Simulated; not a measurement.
# A series of single points on ThS

System: ThS (Fm-3m, 2 atoms in the cell).
Method: DFT HSE06, scalar-relativistic, plane waves, PAW, no spin polarisation.

The 6 runs differ only in the geometry, by an even scaling of the cell at fixed fractional positions.

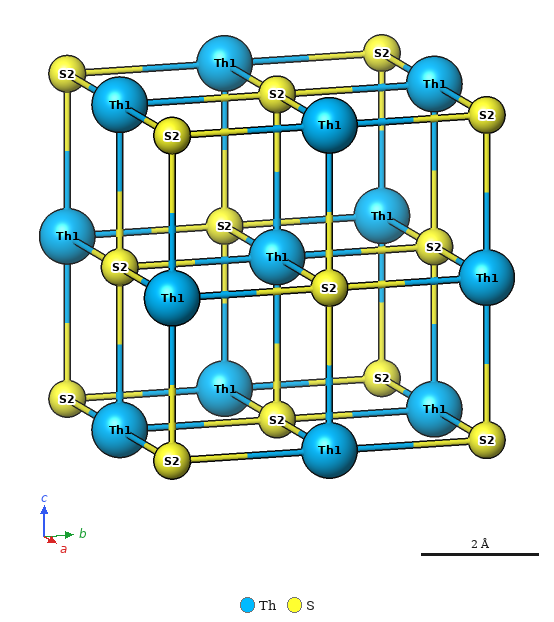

Figure 1. The structure of run 4 (ball-and-stick view of the cell 4 times as large as that of the calculation, set on its symmetry axes, seen at an oblique angle; atoms are numbered from 1 in the order of the input).

## Input of run 4
```yaml
crystal:
  lattice:
    - [0.0, 2.8483025719, 2.8483025719]
    - [2.8483025719, 0.0, 2.8483025719]
    - [2.8483025719, 2.8483025719, 0.0]
  atoms:
    - { symbol: Th, position: [0.5, 0.5, 0.5] }
    - { symbol: S, position: [0.0, 0.0, 0.0] }
basis:
  ecutwfc: 420
  ecutrho_ratio: 4
kpoints:
  mp_grid: { grid: [6, 6, 6] }
hamiltonian:
  xc: hse06
scf:
  occupations: { method: gaussian, width: 0.05 }
output:
  forces: true
  stress: true
  eigenvalues: true
```

Command:
```bash
dft run input.yaml --threads 4 --pin off --max-ram 8192MiB --backend cpu --events-out ev --progress --plain --runs-dir out
```

Run 2 differs from it as follows:
```diff
-    - [0.0, 2.8483025719, 2.8483025719]
-    - [2.8483025719, 0.0, 2.8483025719]
-    - [2.8483025719, 2.8483025719, 0.0]
+    - [0.0, 2.8268070489, 2.8268070489]
+    - [2.8268070489, 0.0, 2.8268070489]
+    - [2.8268070489, 2.8268070489, 0.0]
```

## Results, with one run withheld

```csv
run,volume per atom (Å³),"free energy per atom, from the lowest run given (meV)",pressure (GPa)
1,22.128,16.03,5.78
2,22.589,?,?
3,23.050,0.00,0.00
4,23.108,0.07,−0.32
5,23.409,2.20,−1.93
6,23.511,3.59,−2.45
```

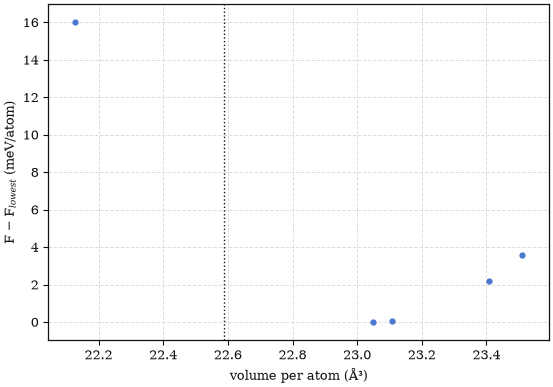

Figure 2. Free energy per atom of the runs given; the dotted line marks run 2.

Estimate the energy of run 2 from the others.

A cubic polynomial in V^(−2/3) (the Birch–Murnaghan form), fitted to the 5 runs given, misses them by under 0.01 meV per atom. With x = V^(−2/3) − 0.12353 Å⁻², it reads F = 0.0075815 + 152.01 x + 1.3669e+06 x² + 6.1633e+06 x³ (meV per atom). At run 2 it gives 3.83 meV per atom, and the run itself gives 3.86. The slope of the fit gives a pressure −dF/dV of 2.73 GPa there, and the run prints 2.73 GPa. The fit has its minimum at 23.048 Å³ per atom, where V d²F/dV² gives 129 GPa: the bulk modulus at this level, since symmetry fixes the shape and the positions.

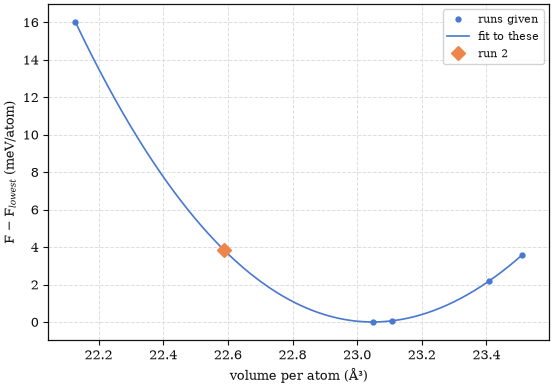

Figure 3. The fit and the withheld run.

## Output, shortened to warnings, some set-up lines, iterations and results (run 2)
```
Warning: output.stress: scf.convergence.dr2_threshold = 1e-7 eV (the SCF's general default) is looser than the 2e-10 eV advised for a printed stress (1e-10 eV for each atom of the cell: 2). What an SCF threshold leaves in a stress goes as its square root, and in the free energy as the threshold itself, and one threshold admits the most on a small cell: of the crystals measured, under no hybrid …
Warning: output.stress: scf.exx.energy_threshold = 1e-6 eV is looser than the 2e-8 eV advised for a stress under a hybrid functional (1e-8 eV for each atom of the cell: 2). Every SCF of the exchange loop can meet its threshold on dr2 while the loop round them stops early: no threshold on dr2 bounds what that leaves in the stress. Set scf.exx.energy_threshold to 2e-8 eV or tighter. The threshold …
Basis set: ecut = 420 eV, 893 PW (Γ), exchange–correlation on 54×54×54 points (8 copies of the dense FFT grid, shifted against one another)
Symmetry: 48 space group operations
k-points: 16 of 216
Initial density: superposition of atomic densities (neutral atoms: chi_scale 0, normalization atom), corrected by the library's trained network
[...]
SCF iter   1: F=—  HF=-14139.355023 eV  |F-HF|=—  |Δ(HF+E_count)|=         —  Δρ=2.45e-3  dr2=1.34e-3  ethr=1.77e-3  ⟨swp⟩=6.6  Hψ=1110  notcnv=0
SCF iter   2: F=—  HF=-14139.357266 eV  |F-HF|=—  |Δ(HF+E_count)|=   2.24e-3  Δρ=1.25e-3  dr2=3.39e-4  ethr=7.46e-6  ⟨swp⟩=5.9  Hψ=853  notcnv=0  defer=3
SCF iter   3: F=—  HF=-14139.357423 eV  |F-HF|=—  |Δ(HF+E_count)|=   1.58e-4  Δρ=6.71e-4  dr2=4.77e-5  ethr=1.89e-6  ⟨swp⟩=4.6  Hψ=492  notcnv=0  defer=3
SCF iter   4: F=—  HF=-14139.357553 eV  |F-HF|=—  |Δ(HF+E_count)|=   1.30e-4  Δρ=2.52e-4  dr2=1.05e-5  ethr=2.65e-7  ⟨swp⟩=4.0  Hψ=435  notcnv=0  defer=2
SCF iter   5: F=—  HF=-14139.357571 eV  |F-HF|=—  |Δ(HF+E_count)|=   1.74e-5  Δρ=6.96e-5  dr2=2.12e-6  ethr=5.85e-8  ⟨swp⟩=4.1  Hψ=436  notcnv=0  defer=2
[... 13 lines ...]
SCF iter   1: F=—  HF=-14142.366957 eV  |F-HF|=—  |Δ(HF+E_count)|=         —  Δρ=5.90e-5  dr2=1.80e-6  ethr=5.85e-7  ⟨swp⟩=7.6  Hψ=665  notcnv=0
SCF iter   2: F=—  HF=-14142.366957 eV  |F-HF|=—  |Δ(HF+E_count)|=   1.99e-7  Δρ=2.41e-5  dr2=3.41e-7  ethr=8.11e-9  ⟨swp⟩=4.6  Hψ=540  notcnv=0
SCF iter   3: F=—  HF=-14142.366958 eV  |F-HF|=—  |Δ(HF+E_count)|=   1.10e-6  Δρ=5.90e-6  dr2=2.89e-8  ethr=9.04e-10  ⟨swp⟩=6.0  Hψ=753  notcnv=0  defer=3
SCF iter   4: F=-14142.366958 eV  HF=-14142.366958 eV  |F-HF|=1.47e-9  |Δ(HF+E_count)|=   5.02e-8  Δρ=2.48e-6  dr2=3.08e-9  ethr=1.22e-10  ⟨swp⟩=5.8  Hψ=643  notcnv=0  …
SCF 3 converged in 4 iterations: F = -14142.366958 eV  dr2 = 3.08e-9
  Residual-converged pass: ⟨swp⟩=3.4  Hψ=505  notcnv=0  max |occ|·‖R‖ = 2.4e-6 eV (tolerance 2.4e-6 eV)  dr2=2.90e-9  dr2_onsite=2.34e-10  max |Δocc| = 4.0e-10
hybrid outer 2: dexx = +1.613e-6 eV, tail = 9.61e-9 eV, Δε = 4.02e-3 eV (about 9.13e-5 eV left of the loop's levels)
hybrid SCF converged: 2 outer / 11 inner (+9 warm-up), last move |dexx| = 1.61e-6 eV, tail = 9.61e-9 eV
Stability not checked: this state was not tested for a lower state beside it, because the functional holds exact exchange (a hybrid, or Hartree-Fock), whose exchange loop this test does not read (fock_operator; see scf.lower_state_search)
Free energy (F): -14142.366958 eV
Frozen-core exchange: fock
Harris-Foulkes:  -14142.366958 eV  (|F-HF|=1.47e-9)
Internal energy: -14142.362540 eV  (E = F + TS)
E sigma→0 (E₀):  -14142.364749 eV
Entropy (-TS):   -0.004418 eV (-2.209 meV/atom)
Fermi energy:    15.489375 eV
--- Per-component energies (eV) ---
  E_band       = 3.989956
  E_kinetic    = 337.450537
  E_local      = -369.981896  (includes V_loc(G=0)·N_el)
  E_nonlocal   = 184.153356
  E_hartree    = 97.091878
  E_xc         = -388.151670
  E_vxc        = -215.972771  (∫ρ·V_xc dr)
  E_exx        = -34.299032  (= α·E_x^exact, valence–valence)
  E_paw        = -12717.464269  (= ΣΔE_a)
  E_vpaw       = -57.245051  (= ΣTr[D̂ρ^β])
  E_aug_tail   = 0.000001  (compensation charges beyond the density's cutoff)
  E_ewald      = -1250.817986
  E_core_change = -0.343460  (= ΣΔE_core)
  E_smearing   = -0.004418  (= −TS)
  E_closure    = 0.000001  (closes the sum)
  Σ components = -14142.366958   (vs F -14142.366958, Δ=0.00e0)
--- Forces (eV/Å), atoms counted from 1 ---
  atom   1  Th     0.00000000    -0.00000000     0.00000000
  atom   2  S     -0.00000000     0.00000000    -0.00000000
  max |Σ_I F_I| component: 8.02e-30 eV/Å
--- Stress (GPa, compression-positive) ---
        2.730149      -0.000000       0.000000
       -0.000000       2.730149       0.000000
        0.000000      -0.000000       2.730149
  P = ⅓ Tr σ = 2.7301 GPa (27.301 kbar)
```

The program warns: the exchange loop's threshold is looser than advised for the stress; the SCF threshold is looser than advised for the printed stress. Spin–orbit coupling is left out, which matters for Th.

Time and hardware: 6 timed runs behind this (HSE06 single point; inputs of 2 atoms) needed 15 to 16 s of wall time each (median 15 s), on 4 threads of Arm Neoverse V1. The hosts were shared with other jobs. The program was a development build.
